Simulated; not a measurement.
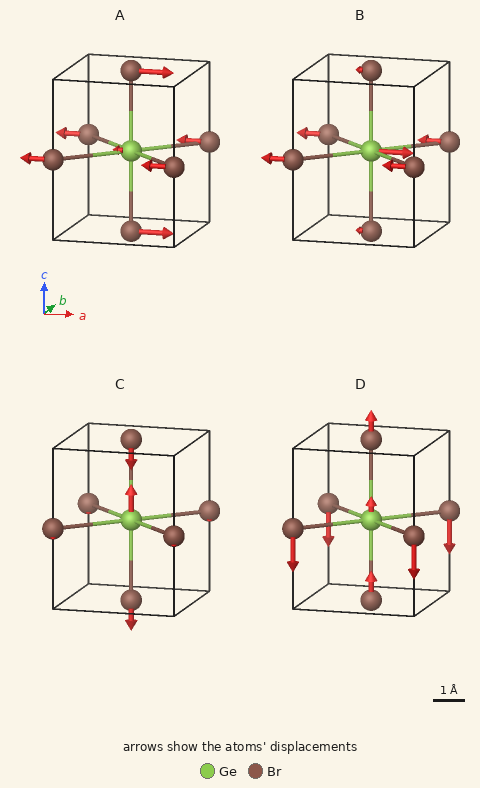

Four optical modes of crystalline GeBr2 (a generated structure) at the zone centre, in no order (one member of each degenerate set). Displacements are drawn as red arrows; their common scale and sign are arbitrary. The picture is a ball-and-stick view of the cell of the calculation, seen slightly off an axis.

Method: DFT PBE, scalar-relativistic, plane waves, PAW. Settings: plane-wave cutoff 420 eV; k-point mesh 10 × 10 × 8; occupations gaussian; smearing width 0.01 eV; no spin polarisation.

Frequencies are those without the non-analytic (LO–TO) term.

Rank the modes by frequency, softest first.

C (163i cm⁻¹), B (74i cm⁻¹), A (39 cm⁻¹), D (64 cm⁻¹). C, A₂u: The Ge sublattice moves against the Br (1c) and Br (1b) sublattices, along c; it stretches the shortest Br–Ge bonds (2.68 Å); the kinetic energy is shared as Ge 58 %, Br 42 %. B, E_u: The Ge sublattice moves against the Br (1b) and Br (1c) sublattices, along a; the kinetic energy is shared as Ge 63 %, Br 37 %. A, E_u: The Br (1c) sublattice moves against the Br (1b) and Ge sublattices, along a; it mainly bends the Br–Ge bonds; the kinetic energy is shared as Br 95 %, Ge 5 %. D, A₂u: The Br (1b) sublattice moves against the Br (1c) and Ge sublattices, along c; it mainly bends the Br–Ge bonds; the kinetic energy is shared as Br 89 %, Ge 11 %.

The PBE phonon run behind this took 8.3 min of wall time on one thread of Intel Xeon at 2.7 GHz, with a peak memory of 0.99 GiB. Command: `dft run input.yaml --threads 1 --pin off --max-ram 2560MiB --backend cpu --events-out ev --progress --plain --runs-dir out`. The host was shared with other jobs. The program was a development build.
